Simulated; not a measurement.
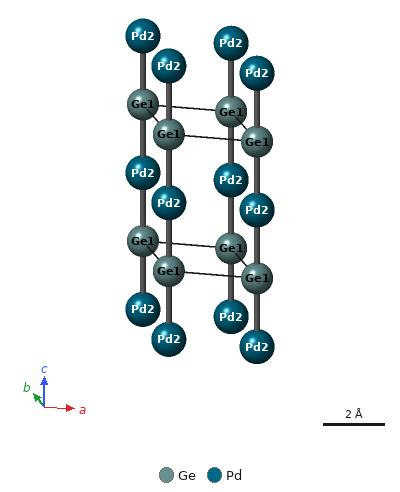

Fig. 1: The input geometry of run A (ball-and-stick view of the cell of the calculation, seen at an oblique angle; bonded neighbours outside the cell are drawn too; atoms are numbered from 1 in the order of the input). Near neighbours in the crystal (not all of them lie inside the picture): Ge has 2 Pd at 2.42 Å; Pd has 2 Ge at 2.42 Å.

**Two runs on GePd**

System: GePd (P6/mmm, 2 atoms in the cell).
Method of run A: DFT PBE, scalar-relativistic, plane waves, PAW, no spin polarisation.

The structure was made by a generator, so it may or may not be a known phase. Text and figures count atoms from 1; the logs count them from 0 in places.

**The input, run A**
```yaml
crystal:
  lattice:
    - [3.00912978, 0.0, 0.0]
    - [-1.50456489, 2.60598283, 0.0]
    - [0.0, 0.0, 4.83144573]
  atoms:
    - { symbol: Ge, position: [0.0, 0.0, 0.0] }
    - { symbol: Pd, position: [0.0, 0.0, 0.5] }
basis:
  ecutwfc: 420
kpoints:
  mp_grid: { grid: [6, 6, 4] }
hamiltonian:
  xc: pbe
scf:
  occupations: { method: gaussian, width: 0.1 }
  lower_state_search: "off"
output:
  forces: true
  stress: true
  eigenvalues: true
```

Command:
```bash
dft run input.yaml --threads 1 --pin off --max-ram 2560MiB --backend cpu --events-out ev --progress --plain --runs-dir out
```

Hardware: 1 thread of Intel Xeon @ 2.50GHz (Skylake/Cascade Lake), 32 GiB of memory available, shared host.

**Output, shortened to warnings, some set-up lines, iterations and results (run A)**
```
Basis set: ecut = 420 eV, 713 PW (Γ), exchange–correlation on 48×48×72 points (8 copies of the dense FFT grid, shifted against one another)
Symmetry: 24 space group operations
k-points: 21 of 144
Initial density: superposition of atomic densities (neutral atoms: chi_scale 0, normalization atom), corrected by the library's trained network
[...]
SCF iter   1: F=—  HF=-11267.813867 eV  |F-HF|=—  |Δ(HF+E_count)|=         —  Δρ=7.35e-3  dr2=2.36e-2  ethr=1.77e-3  ⟨swp⟩=5.3  Hψ=1828  notcnv=0
SCF iter   2: F=—  HF=-11267.810954 eV  |F-HF|=—  |Δ(HF+E_count)|=   2.91e-3  Δρ=2.19e-3  dr2=2.08e-3  ethr=7.37e-5  ⟨swp⟩=1.6  Hψ=622  notcnv=0
SCF iter   3: F=—  HF=-11267.810678 eV  |F-HF|=—  |Δ(HF+E_count)|=   2.77e-4  Δρ=7.95e-4  dr2=2.44e-4  ethr=6.51e-6  ⟨swp⟩=1.6  Hψ=469  notcnv=0
SCF iter   4: F=—  HF=-11267.810661 eV  |F-HF|=—  |Δ(HF+E_count)|=   1.65e-5  Δρ=1.13e-4  dr2=2.38e-6  ethr=7.63e-7  ⟨swp⟩=2.1  Hψ=520  notcnv=0
SCF iter   5: F=—  HF=-11267.810658 eV  |F-HF|=—  |Δ(HF+E_count)|=   3.29e-6  Δρ=2.86e-5  dr2=1.53e-7  ethr=7.42e-9  ⟨swp⟩=2.0  Hψ=652  notcnv=0
SCF iter   6: F=-11267.810658 eV  HF=-11267.810658 eV  |F-HF|=5.67e-9  |Δ(HF+E_count)|=   1.10e-7  Δρ=7.20e-6  dr2=6.41e-9  ethr=3.13e-10  ⟨swp⟩=5.1  Hψ=1731  notcnv=0
SCF 1 converged in 6 iterations: F = -11267.810658 eV  dr2 = 6.41e-9
SCF converged after 6 iterations
Free energy (F): -11267.810658 eV
Harris-Foulkes:  -11267.810658 eV  (|F-HF|=5.67e-9)
Internal energy: -11267.807877 eV  (E = F + TS)
E sigma→0 (E₀):  -11267.809268 eV
Entropy (-TS):   -0.002781 eV (-1.390 meV/atom)
Fermi energy:    12.634705 eV
--- Per-component energies (eV) ---
  E_band       = -354.085320
  E_kinetic    = 623.646145
  E_local      = -4421.210178  (includes V_loc(G=0)·N_el)
  E_nonlocal   = 633.655056
  E_hartree    = 1861.329586
  E_xc         = -243.224596
  E_vxc        = -274.697927  (∫ρ·V_xc dr)
  E_paw        = -5767.976363  (= ΣΔE_a)
  E_vpaw       = -638.137157  (= ΣTr[D̂ρ^β])
  E_aug_tail   = 0.000624  (compensation charges beyond the density's cutoff)
  E_ewald      = -3954.028151
  E_smearing   = -0.002781  (= −TS)
  E_closure    = -0.000000  (closes the sum)
  Σ components = -11267.810658   (vs F -11267.810658, Δ=0.00e0)
--- Forces (eV/Å), atoms counted from 1 ---
  atom   1  Ge     0.00000000     0.00000000     0.00000000
  atom   2  Pd    -0.00000000     0.00000000     0.00000000
  max |Σ_I F_I| component: 3.08e-33 eV/Å
--- Stress (GPa, compression-positive) ---
       -6.972781       0.000000       0.000000
       -0.000000      -6.972781       0.000000
        0.000000       0.000000       2.382621
  P = ⅓ Tr σ = -3.8543 GPa (-38.543 kbar)
```

The input of run B differs as follows (lines with − go, lines with + come):
```diff
-    - [3.00912978, 0.0, 0.0]
-    - [-1.50456489, 2.60598283, 0.0]
-    - [0.0, 0.0, 4.83144573]
+    - [2.8568157214, 0.0, 0.0]
+    - [-1.4284078607, 2.4740749887, 0.0]
+    - [0.0, 0.0, 4.9534934641]
-    - { symbol: Pd, position: [0.0, 0.0, 0.5] }
+    - { symbol: Pd, position: [0.0, 0.0, 0.5], spin: 1.0 }
+  populations: true
+magnetization:
+  spin_polarized: true
```

How does run B compare with run A?

With the same functional and potentials, run B lies 45.9 meV per atom lower. The pressure goes from −3.85 to 0.08 GPa. The volume per atom goes from 18.94 to 17.51 Å³. With spin allowed, the absolute moment of the cell comes to 0.00 μB. The SCF takes 18 iterations against 6. The two runs start from different initial densities, which also moves the count.

**Output, shortened to warnings, some set-up lines, iterations and results (run B)**
```
WARN: the starting moments were not kept: the SCF closed with an absolute magnetisation of 4.3e-6 μB, where they sum to 1 μB in size (1 site). That is at most 0.1 of that sum. Measured as dr2_m measures the in/out step, that magnetisation stands 3.2e-12 eV from none, at or under the dr2_threshold of 1.0e-7 eV: it is no larger than a step whose dr2_m would equal this threshold. The system may hold …
Basis set: ecut = 420 eV, 713 PW (Γ), exchange–correlation on 40×40×72 points (8 copies of the dense FFT grid, shifted against one another)
Symmetry: 24 space group operations
k-points: 21 of 144
Initial density: superposition of atomic densities (chi_scale 0.1, normalization cell)
[...]
SCF iter   1: F=—  HF=-11270.015369 eV  |F-HF|=—  |Δ(HF+E_count)|=         —  Δρ=1.13e-1 (↑1.13e-1 ↓6.62e-2)  dr2=1.87e1  dr2_m=2.46e-1  M=0.464 μB ∫|m|=0.477 μB  β_m=0.30  …
SCF iter   2: F=—  HF=-11267.993645 eV  |F-HF|=—  |Δ(HF+E_count)|=    2.02e0  Δρ=4.38e-2 (↑4.38e-2 ↓2.48e-2)  dr2=1.07e0  dr2_m=2.23e-1  M=0.243 μB ∫|m|=0.305 μB  β_m=0.30  …
SCF iter   3: F=—  HF=-11267.866383 eV  |F-HF|=—  |Δ(HF+E_count)|=   1.27e-1  Δρ=2.43e-2 (↑2.43e-2 ↓2.33e-2)  dr2=1.28e-1  dr2_m=1.44e-1  M=0.194 μB ∫|m|=0.229 μB  β_m=0.30  …
SCF iter   4: F=—  HF=-11267.874894 eV  |F-HF|=—  |Δ(HF+E_count)|=   8.51e-3  Δρ=2.35e-2 (↑1.41e-2 ↓2.35e-2)  dr2=5.62e-2  dr2_m=1.10e-1  M=0.106 μB ∫|m|=0.153 μB  β_m=0.30  …
SCF iter   5: F=—  HF=-11267.885323 eV  |F-HF|=—  |Δ(HF+E_count)|=   1.04e-2  Δρ=1.46e-2 (↑1.22e-2 ↓1.46e-2)  dr2=9.07e-3  dr2_m=5.71e-2  M=0.107 μB ∫|m|=0.143 μB  β_m=0.30  …
[... 9 lines ...]
SCF iter  15: F=-11267.902553 eV  HF=-11267.902553 eV  |F-HF|=2.00e-9  |Δ(HF+E_count)|=  4.73e-10  Δρ=5.38e-6 (↑5.38e-6 ↓5.04e-6)  dr2=6.37e-10  dr2_m=8.34e-9  M=0.000 μB …
SCF iter  16: F=-11267.902553 eV  HF=-11267.902553 eV  |F-HF|=4.95e-10  |Δ(HF+E_count)|=   6.64e-9  Δρ=1.36e-6 (↑1.36e-6 ↓6.70e-7)  dr2=8.51e-10  dr2_m=2.58e-10  M=0.000 μB …
SCF iter  17: F=-11267.902553 eV  HF=-11267.902553 eV  |F-HF|=1.65e-9  |Δ(HF+E_count)|=  4.58e-10  Δρ=1.07e-6 (↑7.27e-7 ↓1.07e-6)  dr2=1.84e-9  dr2_m=4.37e-11  M=0.000 μB …
SCF iter  18: F=-11267.902553 eV  HF=-11267.902553 eV  |F-HF|=1.60e-10  |Δ(HF+E_count)|=  1.53e-10  Δρ=3.47e-7 (↑2.73e-7 ↓3.47e-7)  dr2=1.91e-10  dr2_m=9.63e-12  M=0.000 μB …
SCF 1 converged in 18 iterations: F = -11267.902553 eV  dr2 = 1.91e-10
SCF converged after 18 iterations
Magnetization: 0.0000 μB (16.0000 up, 16.0000 down)
Absolute magnetization: 0.0000 μB (∫|ρ↑−ρ↓|, with the PAW one-centre terms)
Spin contamination: 0.0000 ħ² per cell (⟨S²⟩ above its minimum at these occupations)
Per-site moments (μB) at R_I (Å): [(3.801072534216639e-7, 1.0216580269706252), (5.985305146425567e-7, 1.0216580269706252)]
Free energy (F): -11267.902553 eV
Harris-Foulkes:  -11267.902553 eV  (|F-HF|=1.60e-10)
Internal energy: -11267.895008 eV  (E = F + TS)
E sigma→0 (E₀):  -11267.898781 eV
Entropy (-TS):   -0.007546 eV (-3.773 meV/atom)
Fermi energy:    13.967674 eV
--- Per-component energies (eV) ---
  E_band       = -310.541878
  E_kinetic    = 625.256329
  E_local      = -4219.838595  (includes V_loc(G=0)·N_el)
  E_nonlocal   = 633.692877
  E_hartree    = 1782.359064
  E_xc         = -244.185778
  E_vxc        = -276.026590  (∫ρ·V_xc dr)
  E_paw        = -5768.055498  (= ΣΔE_a)
  E_vpaw       = -638.343720  (= ΣTr[D̂ρ^β])
  E_aug_tail   = 0.000312  (compensation charges beyond the density's cutoff)
  E_ewald      = -4077.123719
  E_smearing   = -0.007546  (= −TS)
  E_closure    = 0.000000  (closes the sum)
  Σ components = -11267.902553   (vs F -11267.902553, Δ=0.00e0)
--- Forces (eV/Å), atoms counted from 1 ---
  atom   1  Ge    -0.00000000    -0.00000000     0.00000000
  atom   2  Pd    -0.00000000     0.00000000     0.00000000
  max |Σ_I F_I| component: 4.93e-32 eV/Å
--- Stress (GPa, compression-positive) ---
       -0.016427      -0.000000       0.000000
        0.000000      -0.016427       0.000000
        0.000000       0.000000       0.286268
  P = ⅓ Tr σ = 0.0845 GPa (0.845 kbar)
--- Löwdin populations: 2 sites ---
  site symbol       q [e]    m [muB]
     0     Ge     14.3668     0.0000
     1     Pd     17.4115     0.0000
  spilling = 0.006927 (of n_electrons = 32.000000)
```

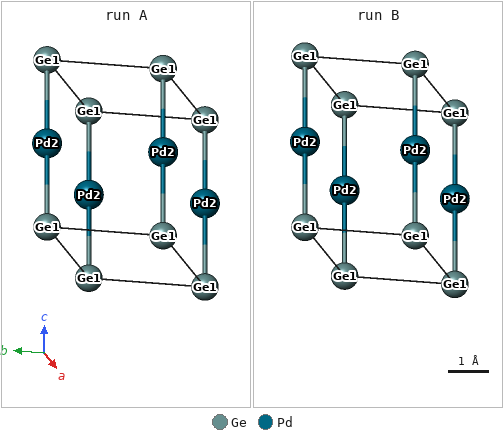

Fig. 2: The two input geometries at one scale (ball-and-stick view of the cell of the calculation, seen at an oblique angle). The atoms keep their places relative to the cell (all moves are under 0.005 Å). Cell: a = b 3.009 → 2.857 Å (−5.1 %), c 4.831 → 4.953 Å (+2.5 %). Volume −7.6 %. Among the contacts that change: Ge1–Pd2 2.416 → 2.477 Å.

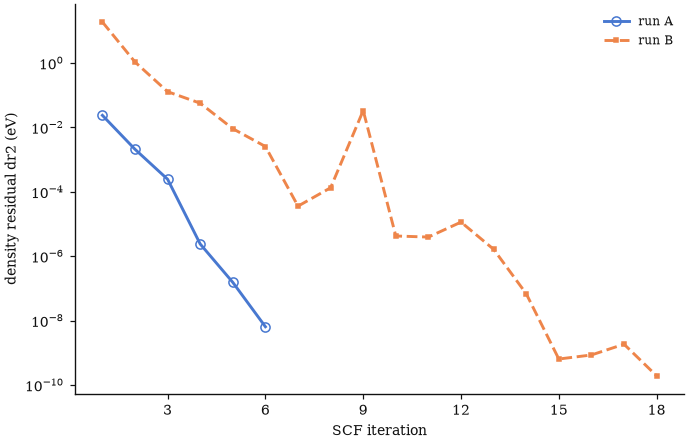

Fig. 3: Convergence of the two runs: density residual dr2 against the SCF iteration. Run A takes 6 iterations in all, and run B takes 18.

**The two runs side by side**

| quantity | run A | run B |
| --- | --- | --- |
| outcome | converged | converged |
| free energy per atom (eV) | −5633.9053 | −5633.9513 |
| energy per atom, smearing taken to zero (eV) | −5633.9046 | −5633.9494 |
| gap on the mesh (eV) | 0.00 | 0.00 |
| pressure (GPa) | −3.85 | 0.08 |
| volume per atom (Å³) | 18.94 | 17.51 |
| largest force (eV/Å) | 0.000 | 0.000 |
| SCF iterations | 6 | 18 |
| irreducible k-points | 21 | 21 |
| plane waves at Γ | 713 | 713 |
| net moment of the cell (μB) | – | 0.00 |
| absolute moment of the cell (μB) | – | 0.00 |
| wall time (shared host) | 1.5 s | 4.3 s |

For run B: Warnings: starting moments were lost or changed.
